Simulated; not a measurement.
**Geometry relaxation of C (part 4 of 4)**

C (10 atoms in the cell); DFT, PBE, plane waves, PAW, spin-polarised; cutoff 420 eV, 1×1×36 k-mesh, Gaussian smearing of 0.05 eV, collinear spins. Some settings of this run were made unusual or wrong on purpose.

Geometry of the input (Å; fractional positions):
```
18.3000  0.0000  0.0000
0.0000  9.3000  0.0000
0.0000  0.0000  2.4665
C  0.2860  0.5000  0.5000
C  0.4027  0.5000  0.0000
C  0.5195  0.5000  0.5000
C  0.6362  0.5000  0.0000
C  0.7529  0.5000  0.5000
C  0.2471  0.5000  0.0000
C  0.3638  0.5000  0.5000
C  0.4805  0.5000  0.0000
C  0.5973  0.5000  0.5000
C  0.7140  0.5000  0.0000
```

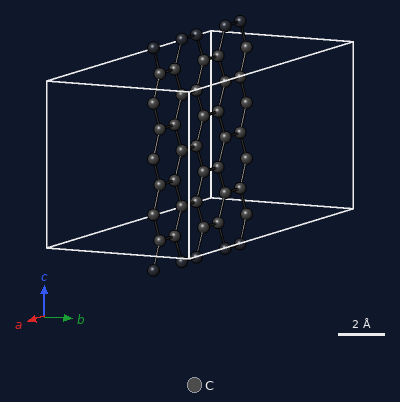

*The geometry at step 4 of the log (ball-and-stick view of the 3 repeat of the cell, with the vacuum cut short, seen slightly off an axis; neighbours outside the cell are drawn fainter).*

### Trajectory as extended XYZ (Å, eV, eV/Å), 6 frames, from step=1 to step=6
```
10
Lattice="18.3000 0.0000 0.0000 0.0000 9.3000 0.0000 0.0000 0.0000 2.4665" Properties=species:S:1:pos:R:3:forces:R:3 step=1 energy=-2503.30251 pressure_GPa=-0.41
C     5.2338    4.6500    1.2333   -3.3254   0.0000   0.0000
C     7.3699    4.6500    0.0000   -0.4776   0.0000   0.0000
C     9.5060    4.6500    1.2333   -0.3194   0.0000   0.0000
C    11.6421    4.6500    0.0000   -0.9629   0.0000   0.0000
C    13.7782    4.6500    1.2333   -2.6403   0.0000   0.0000
C     4.5218    4.6500    0.0000    2.6403   0.0000   0.0000
C     6.6579    4.6500    1.2333    0.9629   0.0000   0.0000
C     8.7940    4.6500    0.0000    0.3194   0.0000   0.0000
C    10.9301    4.6500    1.2333    0.4776   0.0000   0.0000
C    13.0662    4.6500    0.0000    3.3254   0.0000   0.0000
10
Lattice="18.3000 0.0000 0.0000 0.0000 9.3000 0.0000 0.0000 0.0000 2.4763" Properties=species:S:1:pos:R:3:forces:R:3 step=2 energy=-2503.50154 pressure_GPa=-0.23
C     5.2267    4.6500    1.2381   -1.7450   0.0000   0.0000
C     7.3686    4.6500    0.0000   -0.2535   0.0000   0.0000
C     9.5038    4.6500    1.2381   -0.1824   0.0000   0.0000
C    11.6365    4.6500    0.0000   -0.6650   0.0000   0.0000
C    13.7363    4.6500    1.2381   -1.1846   0.0000   0.0000
C     4.5637    4.6500    0.0000    1.1846   0.0000   0.0000
C     6.6635    4.6500    1.2381    0.6650   0.0000   0.0000
C     8.7962    4.6500    0.0000    0.1824   0.0000   0.0000
C    10.9314    4.6500    1.2381    0.2535   0.0000   0.0000
C    13.0733    4.6500    0.0000    1.7450   0.0000   0.0000
10
Lattice="18.3000 0.0000 0.0000 0.0000 9.3000 0.0000 0.0000 0.0000 2.4617" Properties=species:S:1:pos:R:3:forces:R:3 step=3 energy=-2503.55327 pressure_GPa=0.21
C     5.1828    4.6500    1.2309    0.3880   0.0000   0.0000
C     7.3604    4.6500    0.0000    0.0433   0.0000   0.0000
C     9.5023    4.6500    1.2309    0.1548   0.0000   0.0000
C    11.6392    4.6500    0.0000    0.3833   0.0000   0.0000
C    13.7408    4.6500    1.2309   -0.0415   0.0000   0.0000
C     4.5592    4.6500    0.0000    0.0415   0.0000   0.0000
C     6.6608    4.6500    1.2309   -0.3833   0.0000   0.0000
C     8.7977    4.6500    0.0000   -0.1548   0.0000   0.0000
C    10.9396    4.6500    1.2309   -0.0433   0.0000   0.0000
C    13.1172    4.6500    0.0000   -0.3880   0.0000   0.0000
10
Lattice="18.3000 0.0000 0.0000 0.0000 9.3000 0.0000 0.0000 0.0000 2.4778" Properties=species:S:1:pos:R:3:forces:R:3 step=4 energy=-2503.56628 pressure_GPa=-0.05
C     5.2017    4.6500    1.2389    0.0520   0.0000   0.0000
C     7.3628    4.6500    0.0000    0.0452   0.0000   0.0000
C     9.5026    4.6500    1.2389   -0.0042   0.0000   0.0000
C    11.6349    4.6500    0.0000    0.0014   0.0000   0.0000
C    13.7165    4.6500    1.2389    0.0807   0.0000   0.0000
C     4.5835    4.6500    0.0000   -0.0807   0.0000   0.0000
C     6.6651    4.6500    1.2389   -0.0014   0.0000   0.0000
C     8.7974    4.6500    0.0000    0.0042   0.0000   0.0000
C    10.9372    4.6500    1.2389   -0.0452   0.0000   0.0000
C    13.0983    4.6500    0.0000   -0.0520   0.0000   0.0000
10
Lattice="18.3000 0.0000 0.0000 0.0000 9.3000 0.0000 0.0000 0.0000 2.4749" Properties=species:S:1:pos:R:3:forces:R:3 step=5 energy=-2503.56722 pressure_GPa=-0.00
C     5.2009    4.6500    1.2375    0.0100   0.0000   0.0000
C     7.3634    4.6500    0.0000   -0.0042   0.0000   0.0000
C     9.5026    4.6500    1.2375    0.0003   0.0000   0.0000
C    11.6356    4.6500    0.0000   -0.0005   0.0000   0.0000
C    13.7204    4.6500    1.2375    0.0079   0.0000   0.0000
C     4.5796    4.6500    0.0000   -0.0079   0.0000   0.0000
C     6.6644    4.6500    1.2375    0.0005   0.0000   0.0000
C     8.7974    4.6500    0.0000   -0.0003   0.0000   0.0000
C    10.9366    4.6500    1.2375    0.0042   0.0000   0.0000
C    13.0991    4.6500    0.0000   -0.0100   0.0000   0.0000
10
Lattice="18.3000 0.0000 0.0000 0.0000 9.3000 0.0000 0.0000 0.0000 2.4749" Properties=species:S:1:pos:R:3:forces:R:3 step=6 energy=-2503.56812 pressure_GPa=0.00
C     5.2009    4.6500    1.2375    0.0101   0.0000   0.0000
C     7.3634    4.6500    0.0000   -0.0040   0.0000   0.0000
C     9.5026    4.6500    1.2375    0.0005   0.0000   0.0000
C    11.6356    4.6500    0.0000   -0.0002   0.0000   0.0000
C    13.7204    4.6500    1.2375    0.0080   0.0000   0.0000
C     4.5796    4.6500    0.0000   -0.0080   0.0000   0.0000
C     6.6644    4.6500    1.2375    0.0002   0.0000   0.0000
C     8.7974    4.6500    0.0000   -0.0005   0.0000   0.0000
C    10.9366    4.6500    1.2375    0.0040   0.0000   0.0000
C    13.0991    4.6500    0.0000   -0.0101   0.0000   0.0000
```

### Outcome

```tsv
quantity	value
outcome	converged
electrons treated	40
free energy	−2503.5681 eV
Fermi energy	−2.161 eV
gap on the k-point mesh	none (metallic)
net moment of the cell	2.50 μB
integrated absolute moment	2.79 μB
final volume	421.21 Å³
largest force (length of the vector) at the end	0.010 eV/Å
wall time	95 s (CPU time 6.1 min)
peak memory	1.1 GiB
```

This input holds a deliberate fault: an extremely tight threshold (`scf.convergence.dr2_threshold`). The threshold was met all the same, at the cost of more iterations.
